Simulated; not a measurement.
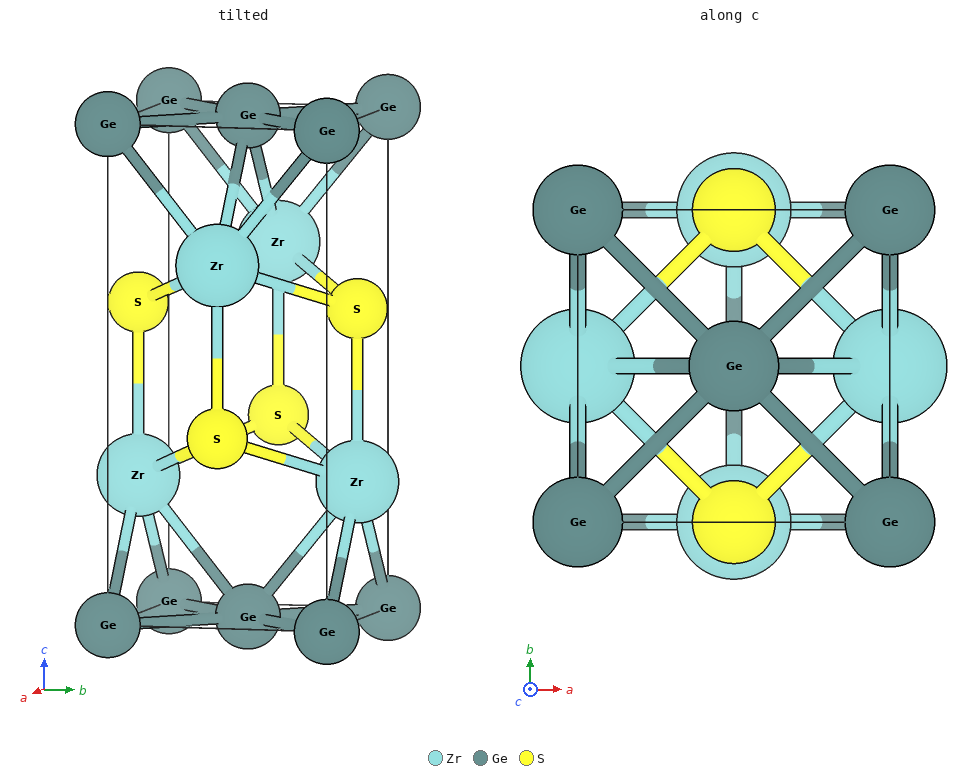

The image is a ball-and-stick drawing of a crystal, viewed slightly off an axis and along the c axis. Lines trace the edges of the conventional unit cell.

ZrGeS, PbFCl type, space group P4/nmm (No. 129), a = 3.649 Å, b = 3.649 Å, c = 8.089 Å, α = 90.00°, β = 90.00°, γ = 90.00°. It goes back to a structure type known for this compound. Earlier steps of the study, as a rule a relaxation of our own, may have changed the cell and positions, so they can lie some per cent off the listed ones. A calculation with the program used it as input.

This one geometry was computed with an electronic-structure code (DFT, plane waves, PAW) at four levels of theory: PBE with spin-orbit coupling, LDA, PBEsol and r2SCAN.

Q: Which level gives the highest pressure at this volume, and what does that say about its equilibrium volume?

A: Highest: PBE with spin-orbit coupling (0.0 GPa), which points to the largest equilibrium volume. Lowest, with the smallest volume: LDA (-7.3 GPa). Levels within 0.5 GPa of each other can't be told apart.

Q: How does the band gap change with the level of theory?

A: All levels give a metal.

Q: Collect the results in a table.

A:
| level | cutoff (eV) | k-mesh of the run's cell | gap (eV) | pressure (GPa) |
| --- | --- | --- | --- | --- |
| PBE with spin-orbit coupling | 420 | 8×8×4 | metal | 0.0 |
| LDA | 420 | 8×8×4 | metal | -7.3 |
| PBEsol | 420 | 8×8×4 | metal | -4.7 |
| r2SCAN | 500 | 8×8×4 | metal | -1.0 |

Gaps are taken on the k-mesh or band path of each run.

Wall time of the runs with 6 atoms in the input: LDA single point, 4.2 s; PBEsol single point, 4.4 s; r2SCAN single point, 10 s; PBE single point with spin-orbit coupling, 39 s. They ran on 4 threads of Arm Neoverse V1. Launch command: `dft run input.yaml --threads 4 --pin off --max-ram 7168MiB --backend cpu --events-out ev --progress --plain --runs-dir out`. The times give a sense of scale, and aren't a controlled comparison. The hosts were shared, and the program was a development build.
